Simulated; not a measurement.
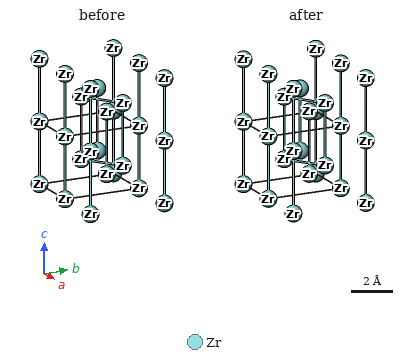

The structure of solid Zr (a generated structure, set up in P6/mmm) before (left) and after (right) a relaxation, at one scale.

The picture is a ball-and-stick view of the cell of the calculation, repeated 2 × 1 × 2 with one cell outlined, seen slightly off an axis.

Phase: omega (AlB2-type).

Method: DFT, PBEsol, plane waves (420 eV) with PAW, scalar-relativistic.

The input:
```yaml
crystal:
  lattice:
    - [5.085992629, 0.0, 0.0]
    - [-2.5429963145, 4.4045988202, 0.0]
    - [0.0, 0.0, 3.1177134816]
  atoms:
    - { symbol: Zr, position: [0.0, 0.0, 0.0] }
    - { symbol: Zr, position: [0.3333333333, 0.6666666667, 0.5] }
    - { symbol: Zr, position: [0.6666666667, 0.3333333333, 0.5] }
hamiltonian:
  xc: pbesol
  pseudopotentials:
    kind: paw
    paw:
      Zr: "pseudopotentials/Zr.paw"
basis:
  ecutwfc: 420
  fft_grid_basis: typed
kpoints:
  mp_grid: { grid: [7, 7, 10], shift: [0, 0, 0] }
magnetization:
  spin_polarized: false
scf:
  occupations: { method: fermi_dirac, width: 0.1 }
relax:
  max_steps: 60
  f_tol: 0.01
  cell: {}
```

> Summarise the run.

Over 2 accepted moves (4 points after the start) the energy falls by 17.2 meV per atom. All forces vanish by symmetry, so only the cell relaxes. Pressure: −4.34 GPa at the start and 0.02 GPa at the end. The line search rejected the trial step at point 1 of the run, counted from 0. At 1 point the geometry stayed and the basis and grid were re-selected for the new cell (energy shift of 0.1 meV per atom at most each time). The atoms keep their places relative to the cell (all moves are under 0.005 Å). The volume changes by −4.6 %, with a = b 5.086 → 4.976 Å (−2.2 %), c 3.118 → 3.107 Å (−0.3 %). Some distances before and after: Zr2–Zr3 2.936 → 2.873 Å, Zr1–Zr2 3.325 → 3.266 Å, Zr1–Zr1 3.118 → 3.107 Å. The space group stays P6/mmm (No. 191). The program noted that a PAW file was made for another functional than the run's. Cost: 12 s on 2 threads of Arm Neoverse V1 (shared host), peak memory 0.37 GiB.
